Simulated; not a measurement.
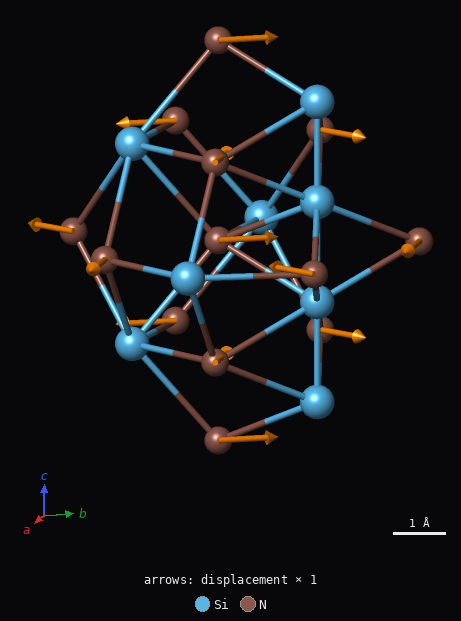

This is a relaxation of a crystal of Si$_{2}$N$_{3}$ (a generated structure, set up in P6_3/m) (coarse preliminary run). The starting structure is drawn; orange arrows show the displacements (the part carried along by the change of the cell is left out), at their true length.

The picture is a ball-and-stick view of the atoms within 4.2 Å of the atom that moves most (axes of the cell of the calculation), seen slightly off an axis.

The calculation used DFT PBE, scalar-relativistic, plane waves, PAW. Settings: plane-wave cutoff 420 eV; k-point mesh 3 × 3 × 4; occupations gaussian; smearing width 0.1 eV; collinear spin; cell and atoms relaxed; force threshold 0.04 eV/Å; at most 70 steps.

Which element moves most?

Nitrogen: up to 1.23 Å, against 0.00 Å for silicon.

What happened in the run?

After 15 accepted moves (18 points after the start) the energy has fallen by 26.055 eV per cell of the calculation. Largest force component: 1.3 eV/Å at the start, 0.016 eV/Å at the end. Pressure: −23.11 GPa at the start and 0.16 GPa at the end. The line search rejected the trial step at point 13 of the run, counted from 0. At 2 points the geometry stayed and the basis and grid were re-selected for the new cell (energy shift of 0.334 eV per cell of the calculation at most each time). The largest moves relative to the cell, 1.23 Å, are those of N atoms. Si stays in place. The volume changes by −14.7 %, with a = b 6.430 → 5.272 Å (−18.0 %), c 3.984 → 5.053 Å (+26.8 %). Some distances before and after: N–Si 2.632 → 3.654 Å, N–Si 2.510 → 1.656 Å, N–Si 2.479 → 1.877 Å, Si–Si 1.992 → 2.526 Å. The space group (tolerance 0.01 Å) goes from P6_3/m (No. 176) to P6_3/mmc (No. 194). The program noted that the starting moments weren't kept.

Limits of the set-up: the k-point mesh may be coarse for a cell with partly filled bands.

The PBE cell relaxation behind this (10 atoms in its input) needed 1.8 min of wall time on one thread of Intel Xeon Platinum 8488C (Sapphire Rapids), with a peak memory of 0.49 GiB. Launch command: `dft run input.yaml --threads 1 --pin off --max-ram 2560MiB --backend cpu --events-out ev --progress --plain --runs-dir out`. The host was shared with other jobs. The program was a development build.
